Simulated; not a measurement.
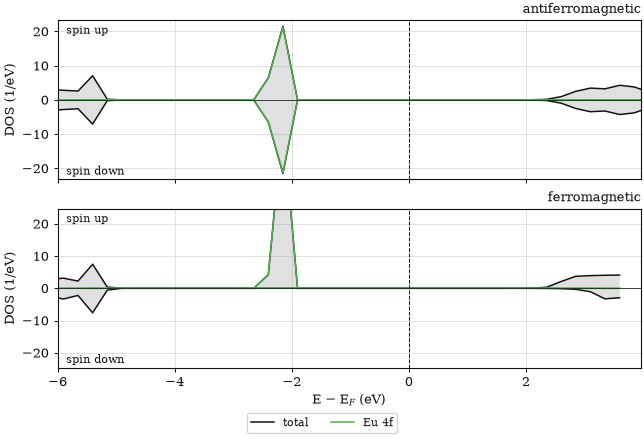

Spin-resolved densities of states of EuClF, space group P4/nmm (No. 129), 6 atoms in the cell, a structure borrowed from another compound, in two magnetic states on the same cell (spin down negative; each from its own Fermi level). Method: DFT with HSE06, PAW plane waves, spin-polarised, 4×4×3 k mesh, 420 eV cutoff.

How does the magnetic order change the electronic structure?

Answer. Antiferromagnetic: net moment 0.0 μB, local moments 14.1 μB in all, gap 3.79 eV; ferromagnetic: net moment 14.0 μB, local moments 14.1 μB in all, gap 3.64 eV.

Which of these states is lowest in energy?

Answer. The two lowest lie within 1 meV an atom, the antiferromagnetic one lower, which is too close to call at this level.

The structure was built from a prototype or by substitution, so it need not be a known phase. The atoms aren't at rest in this cell (largest force 1.5 eV/Å), so the relaxed material can differ. Spin-orbit coupling is left out, which matters for Eu.

Time and hardware: of two timed runs behind this (inputs of 6 atoms), the shorter needed 2.4 min of wall time and the longer 2.8 min, on 2 threads (processor not recorded). The program was a development build.
